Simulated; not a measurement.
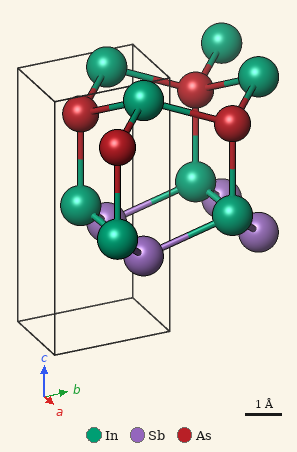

Starting structure of crystalline In$_{2}$SbAs (a generated structure, set up in P3m1). A ball-and-stick model of the cell of the calculation, repeated 2 × 2 × 1 with one cell outlined, seen slightly off an axis.

Method: DFT PBE, scalar-relativistic, plane waves, PAW.

Input
```yaml
crystal:
  lattice:
    - [4.5233756317, 0.0, 0.0]
    - [-2.2616878158, 3.9173582079, 0.0]
    - [0.0, 0.0, 7.4175584013]
  atoms:
    - { symbol: In, position: [0.6666666667, 0.3333333333, 0.5150133007] }
    - { symbol: In, position: [0.3333333333, 0.6666666667, 0.9864038307] }
    - { symbol: Sb, position: [0.3333333333, 0.6666666667, 0.3728064947] }
    - { symbol: As, position: [0.6666666667, 0.3333333333, 0.8767762939] }
basis:
  ecutwfc: 420
kpoints:
  mp_grid: { grid: [12, 12, 6] }
hamiltonian:
  xc: pbe
scf:
  occupations: { method: gaussian, width: 0.1 }
output:
  forces: true
  stress: true
  eigenvalues: true
relax:
  adjacent_minimum: "off"
  f_tol: 0.01
  max_steps: 80
  cell: { stress_tol: 0.05 }
```

Run as
```bash
dft run input.yaml --threads 1 --pin off --max-ram 2560MiB --backend cpu --events-out ev --progress --plain --runs-dir out
```

### What does the optimiser find from here?

The energy falls by 0.7 meV per cell of the calculation in 2 accepted moves (3 points after the start). The largest force component goes from 0.037 to 0.005 eV/Å. Pressure: 0.19 GPa at the start and 0.00 GPa at the end. At 1 point the geometry stayed and the basis and grid were re-selected for the new cell (energy shift of 0.1 meV per cell of the calculation at most each time). As4 moves most relative to the cell: 0.006 Å along −c. Largest moves by element: As 0.006 Å, In 0.002 Å, Sb 0.002 Å. The drawn cell changes as follows: a = b 4.523 → 4.524 Å (0.0 %), c 7.418 → 7.450 Å (+0.4 %); the volume changes by +0.5 %. Some distances before and after: In2–Sb3 2.866 → 2.878 Å, In1–As4 2.683 → 2.688 Å. The space group stays P3m1 (No. 156).

The structure at the end:

```
CELL_PARAMETERS angstrom
4.52411 0.00000 0.00000
-2.26205 3.91799 0.00000
0.00000 0.00000 7.44951
ATOMIC_POSITIONS crystal
In 0.66667 0.33333 0.51522
In 0.33333 0.66667 0.98670
Sb 0.33333 0.66667 0.37307
As 0.66667 0.33333 0.87601
```

The PBE cell relaxation behind this (4 atoms in its input) took 1.7 min on one thread of Intel Xeon 6975P-C (Granite Rapids), with a peak memory of 0.68 GiB. The host was shared with other jobs. The program was a development build.
